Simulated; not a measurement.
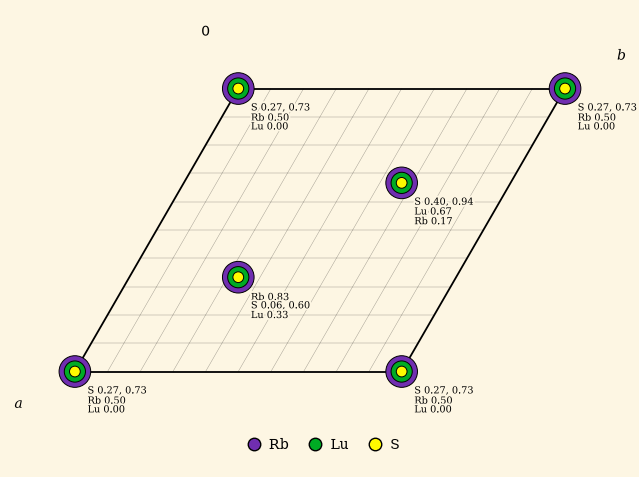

Plan of a unit cell projected along c (a down the page, b across); the numbers are heights as fractions of c, and atoms on the cell's edges are repeated. The grid marks tenths of a and b. Source: the geometry relaxed with DFT PBEsol, scalar-relativistic, plane waves, PAW. Symmetry computed with spglib at a tolerance of 0.002 Å; standard conventional cell.

a = 3.932 Å, b = 3.932 Å, c = 22.634 Å, α = 90.00°, β = 90.00°, γ = 120.00°.

### What does the cell contain?

3 Rb, 3 Lu, 6 S: RbLuS2, Z = 3.

### Which space group?

R-3m (No. 166, hexagonal axes), rhombohedral (trigonal, hexagonal axes).

### Give the independent sites, coordinates to two places.

| atom | site | symmetry | x | y | z |
| --- | --- | --- | --- | --- | --- |
| Rb | 3b | -3m | 0.67 | 0.33 | 0.83 |
| Lu | 3a | -3m | 0.00 | 0.00 | 0.00 |
| S | 6c | 3m | 0.33 | 0.67 | 0.94 |

Timing: the PBEsol cell relaxation behind this (4 atoms in its input) needed 45 s (wall time) on 4 threads (processor not recorded). The program was a development build.
